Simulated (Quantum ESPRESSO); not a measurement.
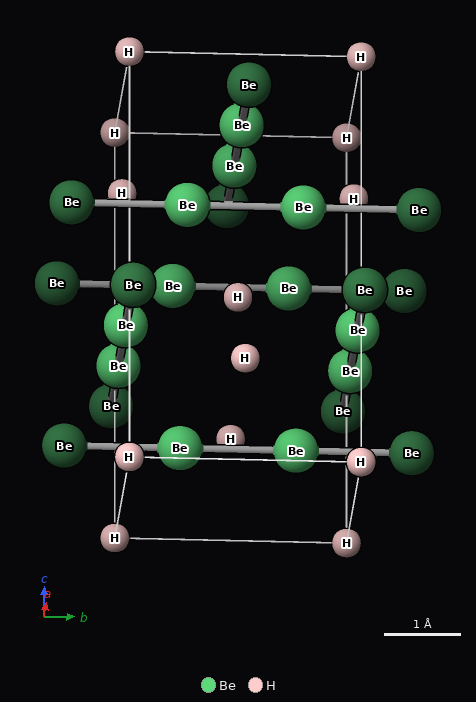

*The structure as given in the input (ball-and-stick view of the cell 2 times as large as that of the calculation, set on its symmetry axes, seen at an oblique angle; neighbours outside the cell are drawn fainter). An atom can appear more than once, as a periodic image.*

## Relaxation of cell and atoms, with input and output: Be2H

The run: relaxation of cell and atoms of Be2H (6 atoms in the cell). Method and program: Kohn-Sham DFT of a periodic cell, PBE, GBRV 1.5 PBEsol, no spin polarisation (Quantum ESPRESSO 7.5).

The structure was made by a generator; it need not be a known phase.

**The program's output**
```
Step          Energy          fmax
LBFGS:    0    -1555.568056        4.113809
LBFGS:    1    -1556.164922        3.871878
LBFGS:    2    -1557.928052        3.099642
LBFGS:    3    -1559.309686        2.401488
LBFGS:    4    -1560.348271        1.769016
LBFGS:    5    -1561.078939        1.195639
LBFGS:    6    -1561.534069        0.679037
LBFGS:    7    -1561.743990        0.217523
LBFGS:    8    -1561.765854        0.063430
LBFGS:    9    -1561.766169        0.072831
LBFGS:   10    -1561.766329        0.074820
LBFGS:   11    -1561.767017        0.074852
LBFGS:   12    -1561.767960        0.064393
LBFGS:   13    -1561.769121        0.037481
LBFGS:   14    -1561.769650        0.013333
converged True
cell (A) [  4.33346   4.33346   4.33346 126.54691 126.54691  78.9911 ]
energy -1561.76965047 eV
forces (eV/A)
[[ 0. -0.  0.]
 [-0. -0.  0.]
 [-0. -0. -0.]
 [ 0. -0.  0.]
 [-0. -0. -0.]
 [-0.  0.  0.]]
stress (eV/A^3, Voigt)
[ 0.00157464  0.00157464  0.00119085 -0.         -0.         -0.        ]
Fermi level 4.7076 eV
```

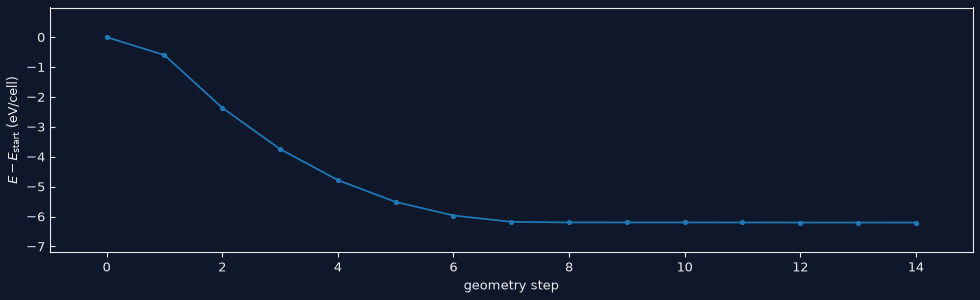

*Progress of the relaxation, step by step (steps are counted from 0).*

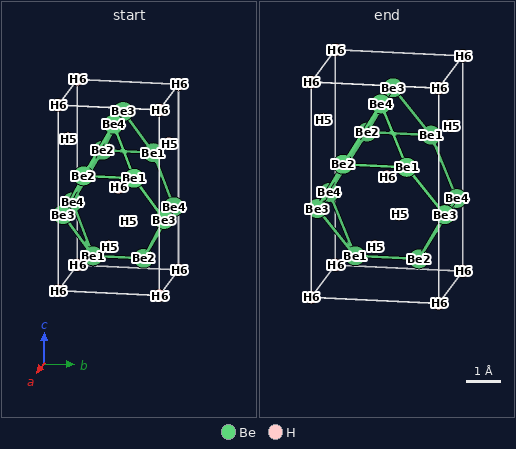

*Before (left) and after (right) the relaxation, at one scale (ball-and-stick view of the cell 2 times as large as that of the calculation, set on its symmetry axes, seen slightly off an axis).*

Over 14 geometry steps the energy falls by 6.202 eV per cell of the calculation. All forces vanish by symmetry, so only the cell relaxes. No atom moves by more than 0.005 Å relative to the cell. Cell: a = b 3.094 → 3.898 Å (+26.0 %), c 5.765 → 6.688 Å (+16.0 %). Volume +84.1 %. Among the contacts that change: Be1–Be2 1.547 → 1.949 Å, Be1–Be3 1.810 → 2.167 Å. Among the angles that change: Be3–Be1–Be4 129.4° → 126.5°, Be3–Be1–Be4 50.6° → 53.5°. The space group stays I4_1/amd (No. 141). (Atoms are counted from 1 in the order of the input.)

The run was set up as follows.

**Input file**
```python
import numpy as np
from ase.calculators.espresso import Espresso, EspressoProfile
from ase.io import read

atoms = read('Be2H.xyz')

input_data = {
    'control': {'calculation': 'scf', 'prefix': 'pwscf', 'outdir': './tmp', 'tprnfor': True, 'tstress': True, 'disk_io': 'low'},
    'system': {'ecutwfc': 45.0, 'ecutrho': 360.0, 'nbnd': 15, 'input_dft': 'pbe', 'occupations': 'smearing', 'smearing': 'mp', 'degauss': 0.01469973},
    'electrons': {'conv_thr': 1.2e-09, 'electron_maxstep': 120, 'mixing_beta': 0.5},
}
pseudopotentials = {'H': 'h_pbesol_v1.4.uspp.F.UPF', 'Be': 'be_pbesol_v1.4.uspp.F.UPF'}
profile = EspressoProfile(command='pw.x', pseudo_dir='pseudo')
dft = Espresso(profile=profile, input_data=input_data, pseudopotentials=pseudopotentials, kpts=(8, 8, 8), koffset=(0, 0, 0))
atoms.calc = dft

from ase.optimize import LBFGS
from ase.filters import FrechetCellFilter
done = LBFGS(FrechetCellFilter(atoms), trajectory='opt.traj').run(fmax=0.02, steps=30)
print('converged', done)
print('cell (A)', np.round(atoms.cell.cellpar(), 5))
print(f'energy {atoms.get_potential_energy():.8f} eV')
print('forces (eV/A)')
print(np.round(atoms.get_forces(), 6))
print('stress (eV/A^3, Voigt)')
print(np.round(atoms.get_stress(), 8))
print(f'Fermi level {dft.get_fermi_level():.4f} eV')
```

**File Be2H.xyz**
```
6
Lattice="-1.5471158900 1.5471158900 2.8827459400 1.5471158900 -1.5471158900 2.8827459400 1.5471158900 1.5471158900 -2.8827459400" Properties=species:S:1:pos:R:3 pbc="T T T"
Be     1.5471158900      0.7735579450      0.7206864850
Be     0.0000000000      0.7735579450      3.6034324250
Be     0.7735579450      1.5471158900     -0.7206864850
Be     0.7735579450      0.0000000000      2.1620594550
H      0.0000000000      1.5471158900      1.4413729700
H      0.0000000000      0.0000000000      0.0000000000
```

Launched with:
```bash
OMP_NUM_THREADS=1 python run.py
```

**Summary**

```tsv
quantity	value
outcome	converged
space group (tolerance 0.01 Å)	I4₁/amd (141)
electrons treated	18
free energy	−1561.7698 eV
Fermi energy	4.708 eV
gap on the k-point mesh	none (metallic)
pressure	−0.23 GPa
final volume	50.81 Å³
largest force (length of the vector) at the end	under 0.001 eV/Å
final cell	a = 4.333 Å, b = 4.333 Å, c = 4.333 Å, α = 126.55°, β = 126.55°, γ = 78.99°
hardware	1 thread of Intel Xeon (Sapphire Rapids), 16 GiB of memory available, shared host
wall time	4.4 min
peak memory	0.16 GiB
```

Further notes kept with the run: potentials made for another functional. Points of doubt noted for this run: coarse mesh; potentials made for another functional.
